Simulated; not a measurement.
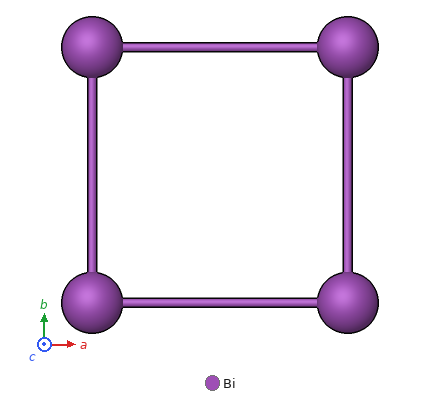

The structure, seen along [001]; the drawing may span several cells.

Structure (in its standard cell), the geometry relaxed with the program, DFT, r2SCAN, plane waves (500 eV) with PAW, scalar-relativistic; the starting structure was generated, so it need not be a known form of this composition:

```cif
data_structure
_symmetry_space_group_name_H-M 'Pm-3m'
_symmetry_Int_Tables_number 221
_cell_length_a 3.2522
_cell_length_b 3.2522
_cell_length_c 3.2522
_cell_angle_alpha 90.000
_cell_angle_beta 90.000
_cell_angle_gamma 90.000
_cell_volume 34.40
loop_
_atom_site_label
_atom_site_type_symbol
_atom_site_symmetry_multiplicity
_atom_site_Wyckoff_symbol
_atom_site_fract_x
_atom_site_fract_y
_atom_site_fract_z
_atom_site_occupancy
Bi1 Bi 1 a 0.00000 0.00000 0.00000 1
```

What does the kinematic electron diffraction pattern along [001] look like at 200 kV (B = 0.5 Å²)?

The spots form a square net with both shortest vectors at d = 3.25 Å, 90.0° apart. They are 1 0 0 and 0 1 0. The pattern has symmetry 4mm. No reflection of this zone is absent.

Strongest reflections with d > 1.00 Å, one of each family (|F|² from tabulated Gaussian fits of the electron scattering factors, times a small damping for the curvature of the Ewald sphere):

| hkl | d (Å) | I (strongest = 100) |
| --- | --- | --- |
| 1 0 0 | 3.252 | 100 |
| 1 1 0 | 2.300 | 62 |
| 2 0 0 | 1.626 | 32 |
| 2 1 0 | 1.454 | 25 |
| 2 2 0 | 1.150 | 14 |
| 3 0 0 | 1.084 | 12 |

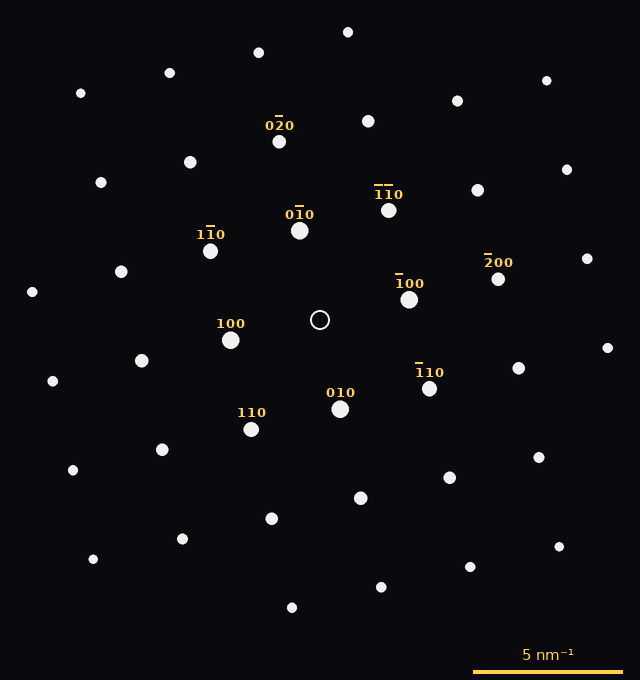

Calculated pattern, seen from the source side with [001] pointing towards the source.

The r2SCAN relaxation behind this needed 11 s of wall time on one thread of Intel Xeon Platinum 8259CL (Skylake/Cascade Lake). Command: `dft run input.yaml --threads 1 --pin off --max-ram 3584MiB --backend cpu --events-out ev --progress --plain --runs-dir out`. The host was shared, so the time is rough. The program was a development build.
